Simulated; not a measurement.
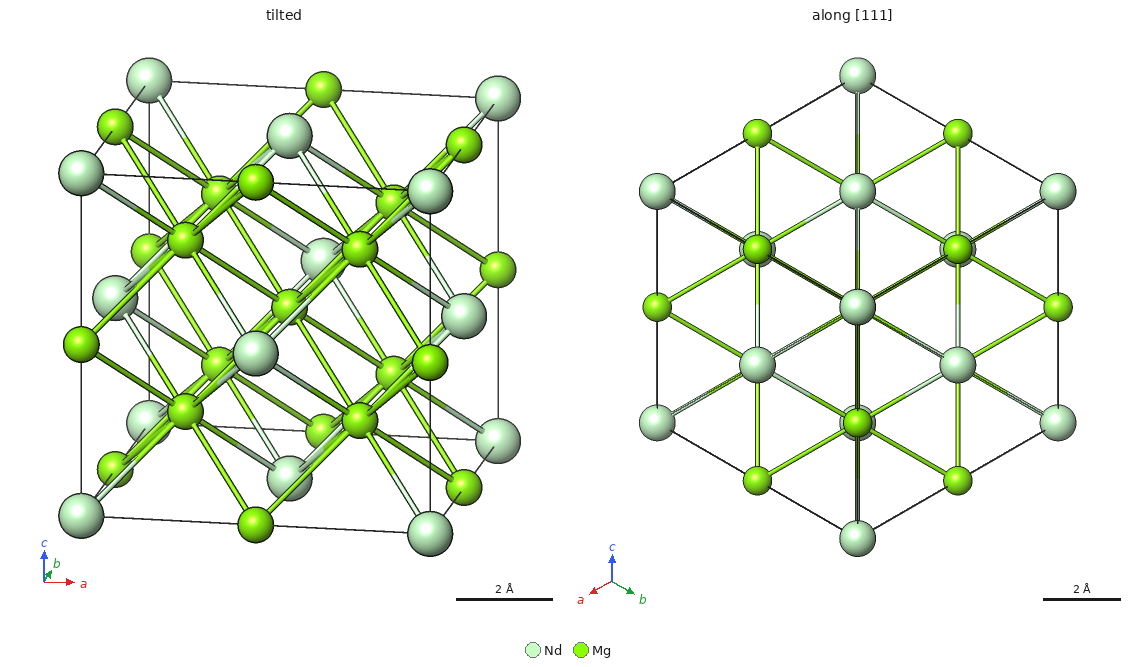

This ball-and-stick model is shown slightly off an axis and along [111]. Thin lines show the conventional unit cell, with boundary atoms drawn in all their periodic places.

Chemical formula NdMg3. Space group Fm-3m (No. 225), lattice face-centred cubic. It belongs to the family called D0₃ (BiF₃ or Fe₃Al type). Counting shared atoms by their share gives 4 Nd, 12 Mg, or 16 atoms. Nd is coordinated by eight Mg in a cubic arrangement at about 3.2 Å. Mg takes two kinds of site: 4b with eight Mg in a cubic arrangement at about 3.2 Å; 8c with four Nd and four Mg in a cubic arrangement (about 3.2 Å to Nd, 3.2 Å to Mg). The bonds build a three-dimensional framework.

The initial geometry was a structure type known for this compound. The cell was then strained or its atoms displaced on purpose. The program was used for an electronic-structure calculation on it.
